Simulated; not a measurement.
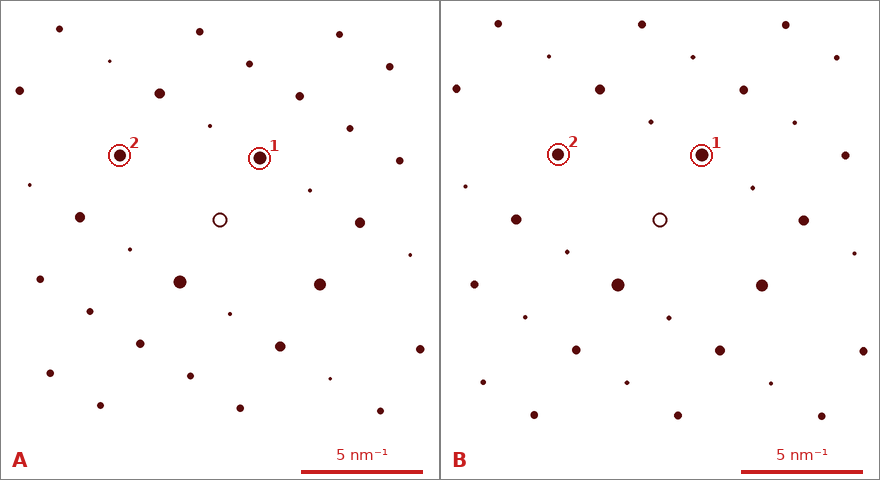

Kinematic electron diffraction patterns (200 kV, B = 0.5 Å², same scale) along [101] of the run's own cell, for the start and the end of one relaxation of PbO with DFT PBE, scalar-relativistic, plane waves, PAW. k mesh 8×8×8. The start is a known structure type, and the relaxation ends in the nearest stationary point of its symmetry, not necessarily the ground state. Spot 1 is -1 0 1 and spot 2 is 0 -2 0 in both.

Start structure:

```yaml
crystal:
  lattice:
    - [3.99130, 0.00000, 0.00000]
    - [0.00000, 3.99130, 0.00000]
    - [0.00000, 0.00000, 5.02937]
  atoms:
    - { symbol: Pb, position: [0.50000, 0.00000, 0.23680] }
    - { symbol: Pb, position: [0.00000, 0.50000, 0.76320] }
    - { symbol: O, position: [0.00000, 0.00000, 0.00000] }
    - { symbol: O, position: [0.50000, 0.50000, 0.00000] }
```

Question: Which pattern belongs to the start structure, and which to the relaxed one?

Answer: B is the start: its cell gives d(1) = 3.126 Å, d(2) = 1.996 Å and an angle of 90.0°. A is the relaxed structure, with d(1) = 3.285 Å (+5.1 %), d(2) = 2.028 Å (+1.6 %) and 90.0°.

Question: What did the relaxation do to the structure and the energy?

Answer: The volume changed by +15.0 % to 23.03 Å³ an atom; with the mean shift removed, the atoms moved by up to 0.14 Å relative to the cell; the space group stayed P4/nmm (No. 129); the free energy fell by 18 meV an atom. Relaxed cell: a = 4.057 Å, b = 4.057 Å, c = 5.597 Å, α = 90.00°, β = 90.00°, γ = 90.00°.

Cost: the PBE cell relaxation behind this (4 atoms in its input) took 71 s on 2 threads of Arm Neoverse V2, with a peak memory of 0.45 GiB. The command was `dft run input.yaml --threads 2 --pin off --max-ram 2662MiB --backend cpu --events-out ev --progress --plain --runs-dir out`. The host was shared with other jobs. The program was a development build.
